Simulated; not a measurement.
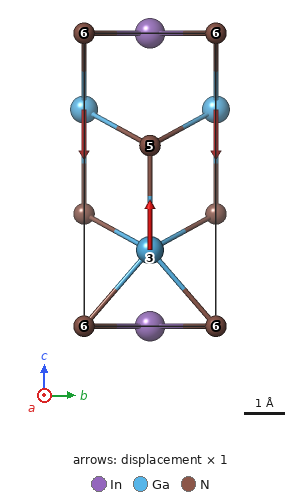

This is a relaxation of solid InGa₂N₃ (a generated structure, set up in P-4m2) (coarse preliminary run). The starting structure is drawn; red arrows show the displacements (the part carried along by the change of the cell is left out), at their true length.

A ball-and-stick model of the cell of the calculation, seen along the a axis.

Method: DFT PBE, scalar-relativistic, plane waves, PAW. Set-up: plane-wave cutoff 420 eV; k-point mesh 6 × 6 × 4; occupations gaussian; smearing width 0.1 eV; collinear spin; cell and atoms relaxed; force threshold 0.04 eV/Å; at most 70 steps.

Atoms of which element are displaced furthest, and by how much?

Answer. Gallium: up to 1.29 Å, against 0.03 Å for nitrogen.

What happened in the run?

Answer. The energy falls by 1211 meV per atom in 13 accepted moves (16 points after the start). Largest force component: 5 eV/Å at the start, 0.003 eV/Å at the end. The pressure goes from −4.45 to 0.07 GPa. At 3 points the geometry stayed and the basis and grid were re-selected for the new cell (energy shift of 11.2 meV per atom at most each time). The largest moves relative to the cell, 1.29 Å, are those of Ga atoms. Largest moves by element: Ga 1.29 Å, N 0.03 Å. In stays in place. The drawn cell changes as follows: a = b 3.352 → 3.016 Å (−10.0 %), c 7.445 → 9.581 Å (+28.7 %); the volume changes by +4.2 %. Among the contacts that change: Ga–In 2.561 → 4.073 Å, Ga–N 2.561 → 4.073 Å, Ga–N 2.653 → 2.094 Å, Ga–N 2.542 → 2.134 Å. The space group stays P-4m2 (No. 115). The program noted that the starting moments weren't kept. Cost: 12 min on 1 thread of Intel(R) Xeon(R) Processor @ 2.50GHz (Skylake/Cascade Lake), with other jobs on the host, peak memory 0.47 GiB.
